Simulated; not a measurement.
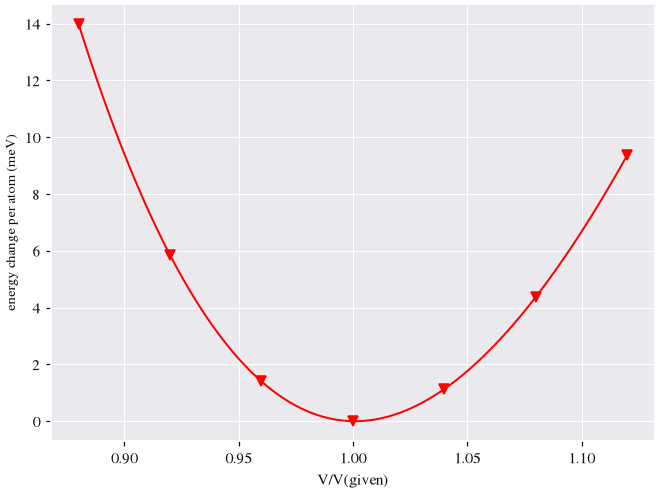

The figure shows the energy change per atom against V/V(given).

How it was computed, with an electronic-structure code: plane-wave DFT, scalar-relativistic PAW made under PBE with cores redone for the functional, no dispersion; the given relaxed cell is scaled uniformly, energy at zero smearing counts from the unscaled cell, pressure at the given Fermi-Dirac smearing is positive in compression. Level: r2SCAN, no spin polarisation.

> For which of these solids was it computed?
A. Sc, Im-3m (No. 229), 25.2 Å³/atom
B. Zn, Fd-3m (No. 227), 23.0 Å³/atom
C. Rb, P6_3/mmc (No. 194), 95.4 Å³/atom

C, Rb: energy change per atom from 0.00 meV to 13.99 meV, V0 95.45 Å³/atom, B0 2.64 GPa. The others give: Sc, energy change per atom from 0.00 meV to 70.42 meV, V0 25.1 Å³/atom, B0 54.6 GPa; Zn, energy change per atom from 0.00 meV to 44.89 meV, V0 22.94 Å³/atom, B0 34.5 GPa.

Time and hardware: 21 timed runs behind this (r2SCAN equation of state) took 3.4 to 49 s of wall time each (median 8.7 s), on one thread of Intel Xeon Platinum 8259CL (Skylake/Cascade Lake). The hosts were shared, so the times are rough. The program was a development build.
